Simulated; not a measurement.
System: Os (space group Pm-3m).

Method: plane-wave DFT, scalar-relativistic PAW made under PBE with cores redone for the functional, no dispersion; the given relaxed cell is scaled uniformly, energy at zero smearing counts from the unscaled cell, pressure at the given Fermi-Dirac smearing is positive in compression. All runs: no spin polarisation.

```json
{"setting": "wave cutoff", "value": "420 eV"}
{"setting": "smearing width", "value": "0.1 eV"}
{"setting": "k mesh", "value": "14×14×14"}
```

V(given) differs: BLYP 17.53 Å³/atom, LDA 15.95 Å³/atom, RPBE 16.94 Å³/atom, revPBE 16.88 Å³/atom.

Describe the result: the pressure against V/V(given), with one curve for each functional. The cases: BLYP; LDA; RPBE; revPBE.

The fitted equilibrium volumes, smallest first, are LDA 15.96, revPBE 16.89, RPBE 16.95, BLYP 17.54 Å³/atom. The fitted bulk moduli, smallest first, are BLYP 234, RPBE 258, revPBE 261, LDA 309 GPa. For BLYP, the pressure falls from 41.01 GPa at V/V(given) 0.88 to −19.89 GPa at 1.12, and changes sign near 1.00. For LDA, the pressure falls from 53.48 GPa at V/V(given) 0.88 to −26.56 GPa at 1.12, and changes sign near 1.00.

BLYP:
```csv
V/V(given),pressure (GPa)
0.88,41.01
0.92,24.29
0.96,10.99
1.00,0.41
1.04,-8.00
1.08,-14.65
1.12,-19.89
```

LDA:
```csv
V/V(given),pressure (GPa)
0.88,53.48
0.92,31.77
0.96,14.39
1.00,0.49
1.04,-10.64
1.08,-19.51
1.12,-26.56
```

RPBE:
```csv
V/V(given),pressure (GPa)
0.88,44.96
0.92,26.65
0.96,12.05
1.00,0.40
1.04,-8.87
1.08,-16.24
1.12,-22.05
```

revPBE:
```csv
V/V(given),pressure (GPa)
0.88,45.55
0.92,27.02
0.96,12.23
1.00,0.44
1.04,-8.96
1.08,-16.43
1.12,-22.32
```

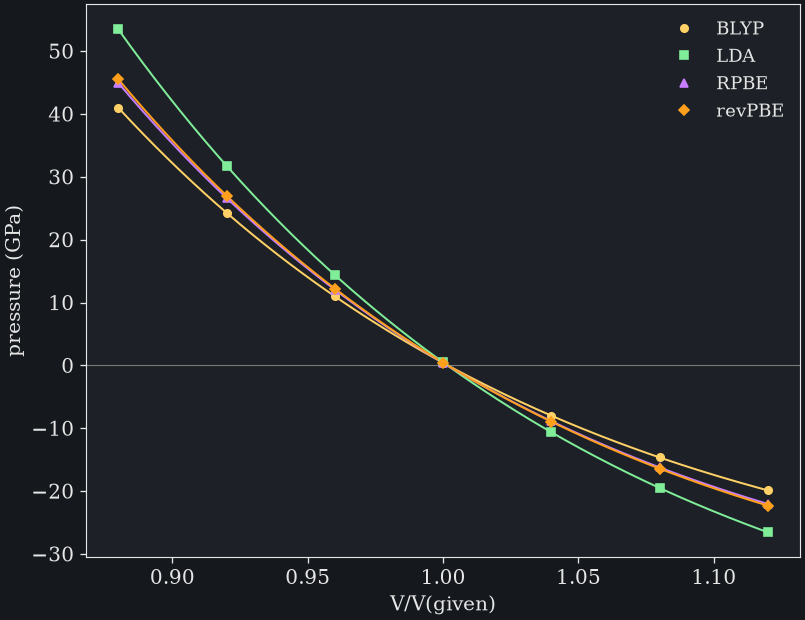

Timing: 28 timed runs behind this took 0.54 to 2.7 s of wall time each (median 0.8 s), on 2 threads of Intel Xeon Platinum 8488C (Sapphire Rapids) or Intel Xeon Platinum 8559C (Emerald Rapids), where recorded. Of these: RPBE equation of state (7 runs), 0.54 to 0.77 s each; BLYP equation of state (7 runs), 0.76 to 1.1 s each; revPBE equation of state (7 runs), 1.6 to 2.7 s each. The times give a sense of scale, and aren't a controlled comparison. Some hosts were shared with other jobs. The program was a development build.
